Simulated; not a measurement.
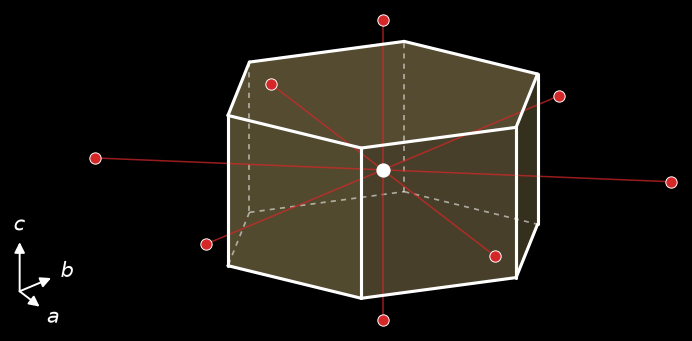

Crystal: Mo, the geometry relaxed with DFT r2SCAN, scalar-relativistic, plane waves, PAW; the starting structure was generated, so it need not be a known form of this composition. The Wigner–Seitz cell of the crystal's lattice, with lines to the lattice points that define its faces. All values are computed from the atomic coordinates in the standard setting (tolerance 0.002 Å).

a = 4.658 Å, b = 4.658 Å, c = 2.543 Å, α = 90.00°, β = 90.00°, γ = 120.00°; lattice centring P.

> Which of Fedorov's five parallelohedra is it?

A hexagonal prism: 8 faces (6 with 4 edges, 2 with 6 edges), 18 edges, 12 vertices. Its volume is that of the primitive cell, 47.8 Å³.

> Which lattice vectors do the faces bisect?

```csv
example,length (Å),faces,edges of each,area (Å²)
c,2.54,2,6,18.8
a + b,4.66,6,4,6.8
```

Timing: the r2SCAN cell relaxation behind this (3 atoms in its input) took 57 s (wall time) on one thread (processor not recorded). The program was a development build.
